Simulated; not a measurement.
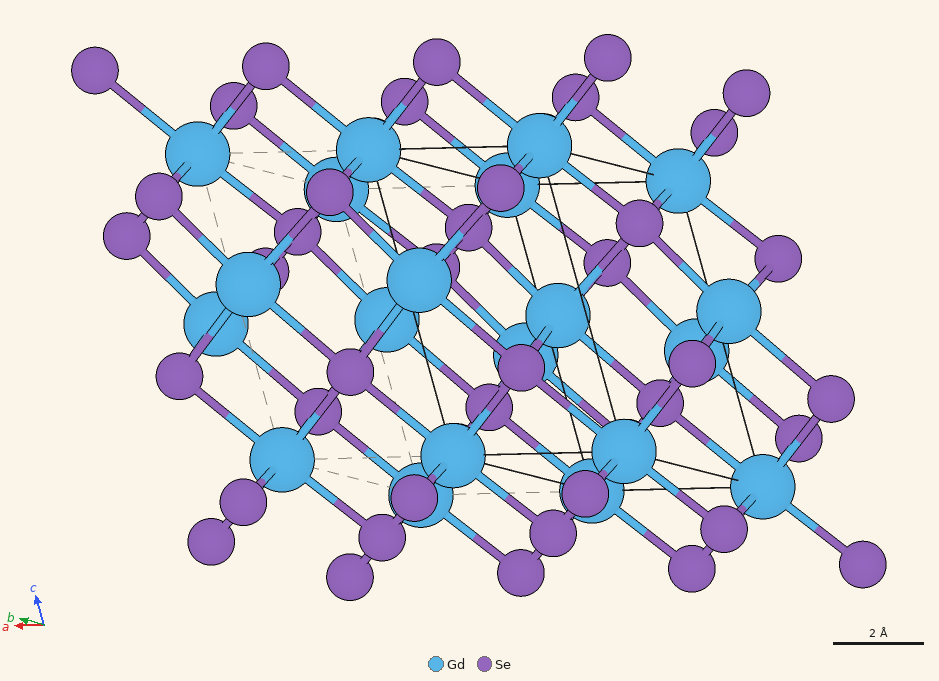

Shown here is a ball-and-stick view of the crystal, taken from a general direction. The unit cell (solid box) is repeated to 2×1×1 cells. Atoms just outside the outline that bond to atoms inside are added.

In words:

Chemical formula GdSe. Its symmetry is the lowest possible, P1. It is a distorted form of a face-centred cubic structure, space group Fm-3m (No. 225) within 0.45 Å: rock salt (NaCl type). Cell content 2 Gd, 2 Se; Z = 2. The neighbours of Gd are six Se in a distorted octahedral arrangement at about 2.8 to 3.1 Å. The Se atoms are each bonded to six Gd in a distorted octahedral arrangement at about 2.8 to 3.1 Å. The bonds build a three-dimensional framework.

The model was built from a structure type known for this compound. The cell was then strained or its atoms displaced on purpose. It was set up as input for a calculation with the program.

Time and hardware: a run of the PBE+U single point behind this (4 atoms in its input) was stopped at its time limit after 3.1 min of wall time on 2 threads of Arm Neoverse N1, with a peak memory of 1.3 GiB. The host was shared with other jobs. The program was a development build.
